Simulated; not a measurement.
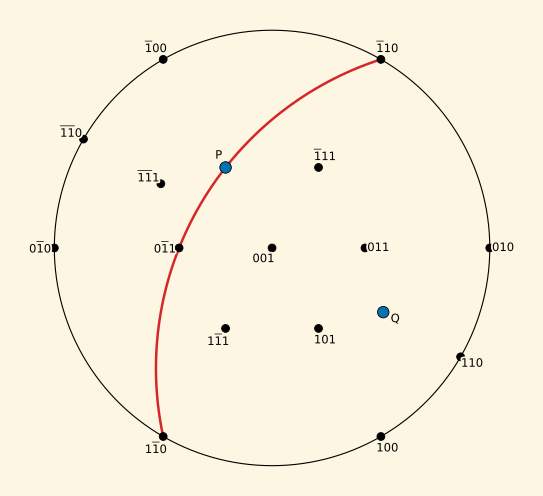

Stereographic projection of plane normals (upper hemisphere) centred on (0 0 1). Crystal: ThGe2, coordinates from a relaxation at fixed volume with DFT PBE, scalar-relativistic, plane waves, PAW; the starting structure was generated, so it need not be a known form of this composition. The drawing is computed from the coordinates (standard cell, symmetry found to 0.002 Å).

a = 4.452 Å, b = 4.452 Å, c = 4.025 Å, α = 90.00°, β = 90.00°, γ = 120.00°.

> Index the poles marked P, Q.

P is (−1 0 1), in four indices (−1 0 1 1), 46.2° from the centre; Q is (1 1 1), in four indices (1 1 −2 1), 61.1° from the centre.

> Which zone does the coloured great circle trace?

The zone [1 1 1]: its poles satisfy h + k + l = 0.

> What is the angle between the normals of (1 1 1) and (0 −1 0), and what are their d_hkl = 1/|g|?

139.3°; d = 1.948 Å and 3.855 Å.

A run of the PBE fixed-volume relaxation behind this (3 atoms in its input) needed 35 s of wall time on 2 threads (processor not recorded). The program was a development build.
